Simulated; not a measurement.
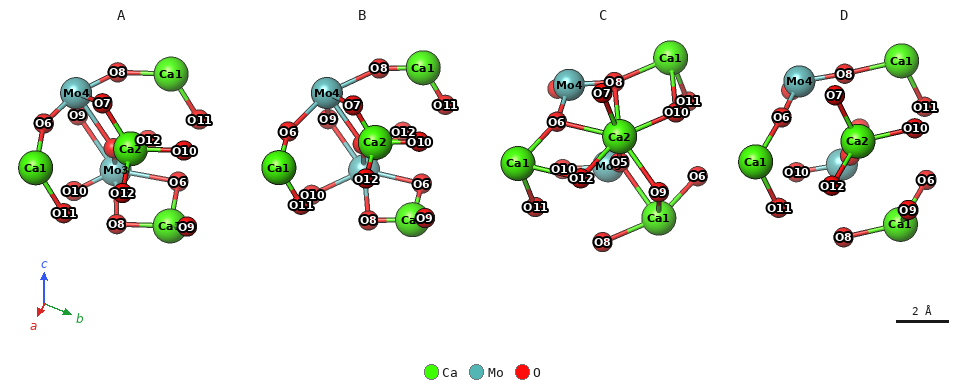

4 geometries from one relaxation of a crystal of CaMoO₄ (built on the zircon_141 type) (coarse preliminary run), in shuffled order. Style: ball-and-stick. Shown: the atoms within 4.2 Å of the atom that moves most (axes of the cell of the calculation), slightly off an axis.

Case: zircon type (I4_1/amd, No. 141).

All numbers below come from an electronic-structure code, DFT PBE, scalar-relativistic, plane waves, PAW. (plane-wave cutoff 420 eV; k-point mesh 4 × 4 × 4; occupations gaussian; smearing width 0.1 eV; no spin polarisation; cell and atoms relaxed; force threshold 0.04 eV/Å; at most 70 steps)

Q: Order the frames from highest to lowest energy.

A: B, A, D, C. They are steps 0, 4, 8, 18, at +2400 meV per atom, +680 meV per atom, +194 meV per atom relative to the last. Over 15 accepted moves (18 points after the start) the energy falls by 2400 meV per atom. The largest force component goes from 9.6 to 0.0027 eV/Å. The pressure goes from 20.02 to 0.23 GPa. The line search rejected the trial step at point 12 of the run, counted from 0. At 2 points the geometry stayed and the basis and grid were re-selected for the new cell (energy shift of 15.1 meV per atom at most each time). The largest moves relative to the cell, 1.13 Å, are those of 8 atoms (O5, O6, O7, O8 and others). O5 goes along [−1 2 −3]. Mo and Ca stay in place. Cell: a = b = c 5.900 → 6.220 Å (+5.4 %), α 106.9° → 106.7°, β 106.9° → 106.7°, γ 114.7° → 115.3°. Volume +17.0 %. Near-neighbour distances that change, for instance: Mo3–O11 2.419 → 3.604 Å, Ca1–O10 3.517 → 2.635 Å, Ca1–O11 1.724 → 2.385 Å, Mo3–O10 2.264 → 1.777 Å. New bonds form: Ca1–O10 (3.52 → 2.64 Å), Ca1–O12 (3.52 → 2.64 Å), Ca1–O5 (3.52 → 2.64 Å), Ca1–O7 (3.52 → 2.64 Å). Bonds break: Mo3–O11 (2.42 → 3.60 Å), Mo3–O6 (2.42 → 3.60 Å), Mo3–O8 (2.42 → 3.60 Å), Mo3–O9 (2.42 → 3.60 Å). Bond angles that change, for instance: O6–Ca1–O8 97.4° → 152.4°, O6–Mo4–O8 156.9° → 103.8°, O6–Ca1–O9 115.8° → 93.3°. The space group stays I4_1/amd (No. 141). The run took 3.1 min on 1 thread of Arm Neoverse V2, with other jobs on the host, peak memory 0.48 GiB.
